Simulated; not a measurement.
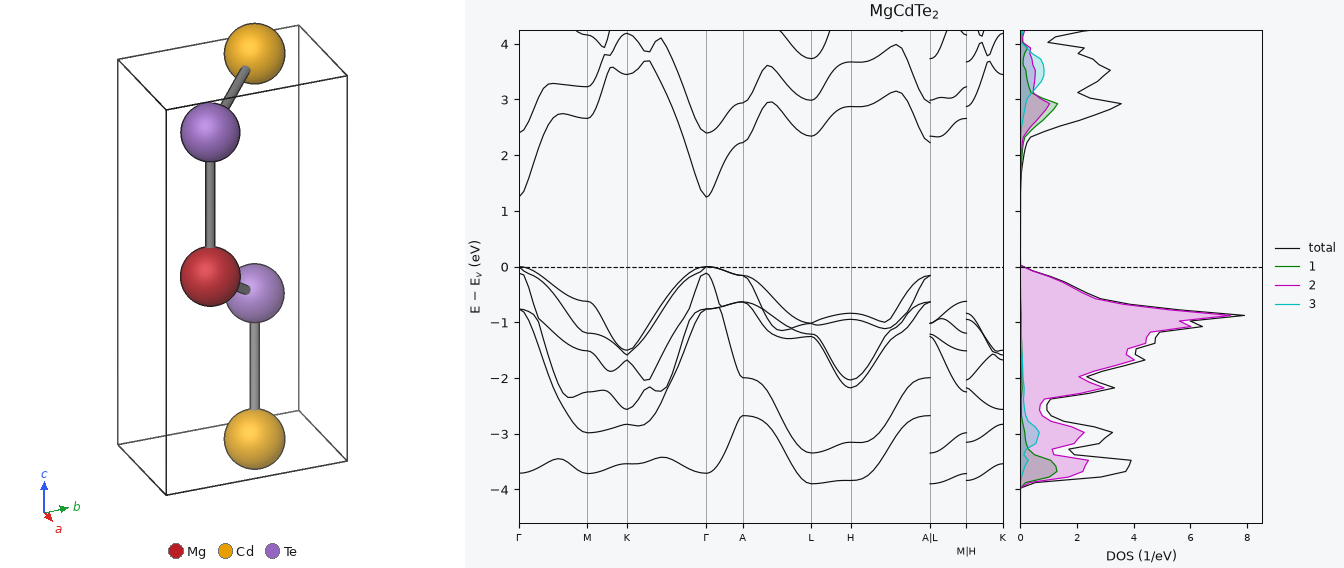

Band structure and density of states, beside the structure. Energies are counted from the top of the valence band. The partial curves are projected on Löwdin-orthogonalised atomic shells; they sum to less than the total at higher energies, where shells without a projector contribute.

System: MgCdTe₂, space group P3m1 (No. 156), 4 atoms in the cell; a = 4.64 Å, b = 4.64 Å, c = 7.58 Å, α = 90.00°, β = 90.00°, γ = 120.00°.

Method: DFT PBE, scalar-relativistic, plane waves, PAW, no spin polarisation, 6×6×4 k mesh, 420 eV cutoff.

Question: The numbered curves are projections. Which is which? The candidates: Cd 5s, Mg 3s, Te 5p.

Answer: 1 is Cd 5s; 2 is Te 5p; 3 is Mg 3s.

Question: Metal, semiconductor or insulator, and what is the gap?

Answer: A semiconductor. The gap along this path is 1.25 eV and direct: both edges lie at Γ.

The structure is an invented one, so it need not be a known or stable phase. Spin-orbit coupling is left out, which matters for Te.

Cost: the PBE single point behind this (4 atoms in its input) took 59 s of wall time on one thread of Intel Xeon 6975P-C (Granite Rapids), with a peak memory of 0.69 GiB. The host was shared with other jobs. The program was a development build.
